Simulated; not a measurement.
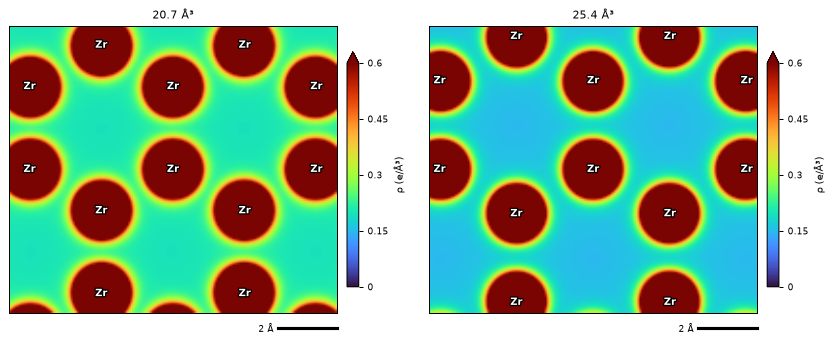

Zr. The valence charge density (pseudo) of cells scaled evenly to different volumes (given per atom above each panel), on the (001) plane of each (indices in the axes of the cell below), at one length scale and on one colour scale.

A generated structure, not necessarily the stable one.

All numbers below come from DFT, revPBE, plane waves (420 eV) with PAW, scalar-relativistic.

Core electrons are frozen (PAW), and the valence fields are smoothed inside the atomic spheres.

The largest cell:

```cif
data_structure
_symmetry_space_group_name_H-M 'P 1'
_symmetry_Int_Tables_number 1
_cell_length_a 5.2090
_cell_length_b 5.2090
_cell_length_c 3.2437
_cell_angle_alpha 90.000
_cell_angle_beta 90.000
_cell_angle_gamma 120.000
_cell_volume 76.22
loop_
_atom_site_label
_atom_site_type_symbol
_atom_site_fract_x
_atom_site_fract_y
_atom_site_fract_z
_atom_site_occupancy
Zr1 Zr 0.00000 0.00000 0.00000 1
Zr2 Zr 0.33333 0.66667 0.50000 1
Zr3 Zr 0.66667 0.33333 0.50000 1
```

| volume (Å³/atom) | Zr–Zr contact in the plane (Å) | ρ at its midpoint (e/Å³) | pressure (GPa) | 
| --- | --- | --- | --- |
| 20.70 | 2.809 | 0.244 | 14.6 | 
| 21.64 | 2.851 | ? | ? | 
| 25.41 | 3.007 | 0.184 | −6.1 | 

> What values belong in the row with question marks?

Over the known rows ln ρ falls by 1.43 per Å of Zr–Zr distance (the line through the two), which gives 0.230 e/Å³ at 2.851 Å; the calculation gives 0.229 e/Å³. For the pressure, a straight line in volume between the neighbouring rows gives 10.5 GPa; the calculation gives 8.8, lower because pressure rises ever faster on compression.

Cost: 3 timed runs behind this (revPBE equation of state; inputs of 3 atoms) took 3.1 to 3.4 s of wall time each, on 2 threads of Arm Neoverse V1. The hosts were shared with other jobs. The program was a development build.
